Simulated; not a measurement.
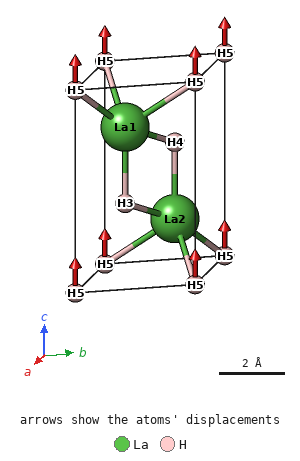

One vibrational mode of solid La$_{2}$H$_{3}$ (a generated structure) at the zone centre. The red arrows are the displacements of the atoms (eigenvector over the root of the mass), of arbitrary overall length and sign. Style: ball-and-stick. Shown: the cell of the calculation, slightly off an axis.

Computed with DFT PBE, scalar-relativistic, plane waves, PAW. Set-up: plane-wave cutoff 420 eV; k-point mesh 12 × 12 × 6; occupations fermi dirac; smearing width 0.15 eV; no spin polarisation.

The frequencies depend somewhat on the k-mesh and the smearing.

Q: Describe the mode and give its frequency.

A: This is the A₂u mode at 599 cm⁻¹, optical level 3 of 8, counted from below, infrared-active by symmetry. The La atoms hardly move. In this calculation the crystal has no gap, so free carriers would screen its infrared response.

Timing: the PBE phonon run behind this took 12 min on one thread of Arm Neoverse V1, with a peak memory of 1.5 GiB. The host was shared with other jobs. The program was a development build.
